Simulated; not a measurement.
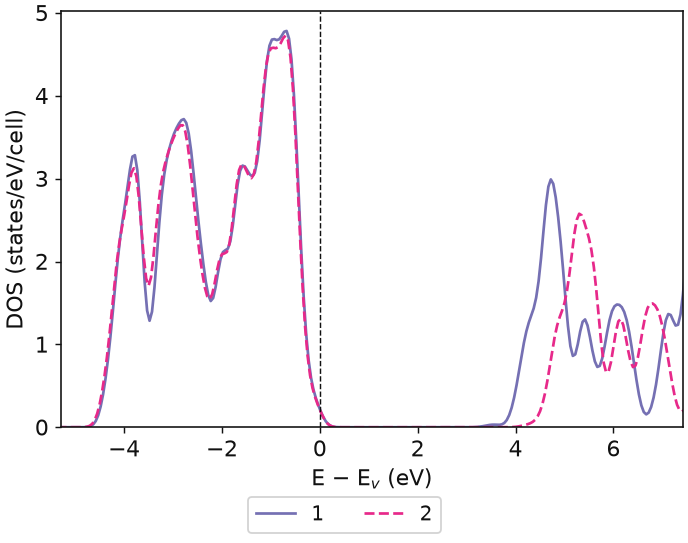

Total densities of states of MgBr2, space group Cm (No. 8), 3 atoms in the cell, 3R (MoS2) bulk type, uniaxial (x) strain −4.8%, by two methods on the same cell. The curves are built from the levels of the k mesh with Gaussians 0.3 eV wide, which also blur the band edges. Each is counted from its own valence-band top.

Which curve is which? The methods: r2SCAN, PBE.

Answer. 1 is PBE; 2 is r2SCAN. PBE gives a gap of 3.42 eV and r2SCAN gives a gap of 4.18 eV.

Settings. PBE: DFT, PBE, plane waves, PAW, no spin polarisation, 8×8×8 k mesh, 420 eV cutoff. r2SCAN: DFT, r2SCAN, plane waves, PAW, no spin polarisation, 8×8×8 k mesh, 500 eV cutoff.

Time and hardware: of two timed runs behind this (inputs of 3 atoms), the shorter took 5.8 s of wall time and the longer 13 s, on 4 threads of Arm Neoverse V1. The hosts were shared with other jobs. The program was a development build.
